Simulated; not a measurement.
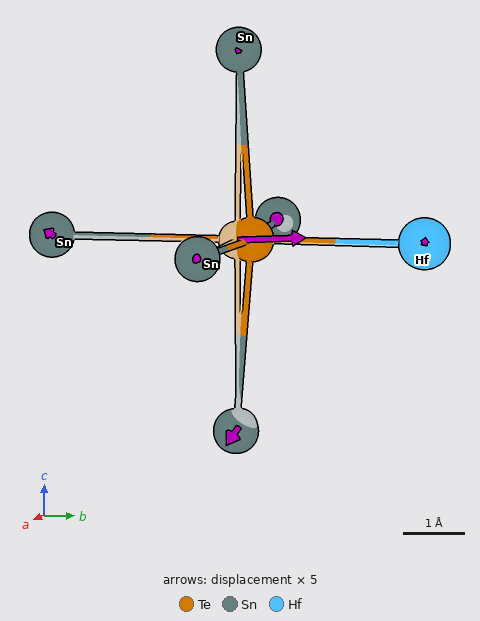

A relaxation of a defect cell of composition Te32Sn31Hf (cell charge +2). The starting structure is drawn faded, the final one solid; purple arrows show the displacements, magnified 5 times.

The picture is a ball-and-stick view of the atoms within 4.2 Å of the atom that moves most (axes of the cell of the calculation (origin shifted)), seen slightly off an axis.

Theory: DFT, PBEsol, PAW, plane waves. Set-up: plane-wave cutoff 420 eV; k-point mesh 1 × 1 × 1; mesh shifted by (0.25, 0.25, 0.25); no spin polarisation; atoms relaxed in a fixed cell; force threshold 0.03 eV/Å; at most 80 steps.

Question: Atoms of which element are displaced furthest, and by how much?

Answer: Tellurium: up to 0.23 Å, against 0.09 Å for tin.

Question: Describe the change and its energy.

Answer: The largest moves, 0.23 Å, are those of Te atoms. Largest moves by element: Te 0.23 Å, Sn 0.09 Å, Hf 0.03 Å. The cell stays as it was. Some distances before and after: Sn–Te 3.090 → 3.364 Å, Hf–Te 3.149 → 2.921 Å, Sn–Te 3.101 → 3.191 Å, Sn–Te 3.137 → 3.191 Å. Bond angles that change, for instance: Sn–Te–Sn 179.1° → 171.5°, Sn–Te–Hf 89.3° → 94.7°, Sn–Te–Hf 89.7° → 94.7°. After 4 geometry steps the energy has fallen by 0.980 eV per cell of the calculation. The largest force component goes from 1.3 to 0.021 eV/Å.

Limits of the set-up: the cell is charged, on a uniform background, and energies carry no finite-size correction.

The PBEsol relaxation behind this (64 atoms in its input) took 6.1 s on one NVIDIA GB200 GPU, with 8 threads of Arm Neoverse V2. Command: `dft run in.yaml --threads 8 --pin off --max-ram 118750MiB --runs-dir r --events-out ev --progress --plain --backend cuda --devices 0, --max-vram 170GiB`. The host was shared, so the time is rough. The program was a development build.
